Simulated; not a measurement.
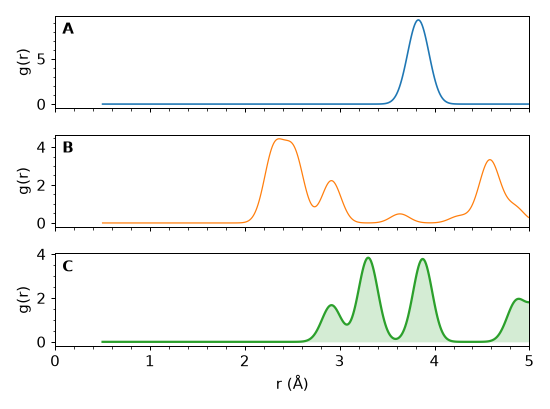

Element-resolved g(r), computed from the atomic positions of Th3N4, each distance broadened by a Gaussian of σ = 0.10 Å. Structure used: the end point of a relaxation at fixed volume with DFT PBE, scalar-relativistic, plane waves, PAW.

```cif
data_structure
_symmetry_space_group_name_H-M 'P 1'
_symmetry_Int_Tables_number 1
_cell_length_a 3.8789
_cell_length_b 3.8789
_cell_length_c 27.4906
_cell_angle_alpha 90.000
_cell_angle_beta 90.000
_cell_angle_gamma 120.000
_cell_volume 358.20
loop_
_atom_site_label
_atom_site_type_symbol
_atom_site_fract_x
_atom_site_fract_y
_atom_site_fract_z
_atom_site_occupancy
Th1 Th 0.00000 0.00000 0.00000 1
Th2 Th 0.33333 0.66667 0.88852 1
Th3 Th 0.00000 0.00000 0.77815 1
N1 N 0.33333 0.66667 0.79924 1
N2 N 0.00000 0.00000 0.86743 1
N3 N 0.66667 0.33333 0.71026 1
N4 N 0.66667 0.33333 0.95640 1
Th4 Th 0.66667 0.33333 0.33333 1
Th5 Th 0.00000 0.00000 0.22185 1
Th6 Th 0.66667 0.33333 0.11148 1
N5 N 0.00000 0.00000 0.13257 1
N6 N 0.66667 0.33333 0.20076 1
N7 N 0.33333 0.66667 0.04360 1
N8 N 0.33333 0.66667 0.28974 1
Th7 Th 0.33333 0.66667 0.66667 1
Th8 Th 0.66667 0.33333 0.55519 1
Th9 Th 0.33333 0.66667 0.44481 1
N9 N 0.66667 0.33333 0.46591 1
N10 N 0.33333 0.66667 0.53409 1
N11 N 0.00000 0.00000 0.37693 1
N12 N 0.00000 0.00000 0.62307 1
```

### Assign each lettered curve to its atom pair.

panel A is Th–Th (first distance 3.77–3.80 Å); panel B is Th–N (first distance 2.31 Å); panel C is N–N (first distance 2.92 Å).

### Give the first two coordination shells of each pair (distances closer than 0.12 Å counted as one shell; neighbours averaged over all atoms of the first element).

```
 pair  first shell (Å)  neighbours in it  second shell (Å)  neighbours in the second
Th–Th        3.77–3.88      12 Th per Th  beyond the range                         –
 Th–N             2.31        2 N per Th         2.45–2.54                      2.67
  N–N             2.92       1.5 N per N         3.28–3.32                       4.5
```

A run of the PBE fixed-volume relaxation behind this (7 atoms in its input) needed 10 s (wall time) on 4 threads of Arm Neoverse V2. The command was `dft run input.yaml --threads 4 --pin off --max-ram 6144MiB --backend cpu --events-out ev --progress --plain --runs-dir out`. The host was shared, so the time is rough. The program was a development build.
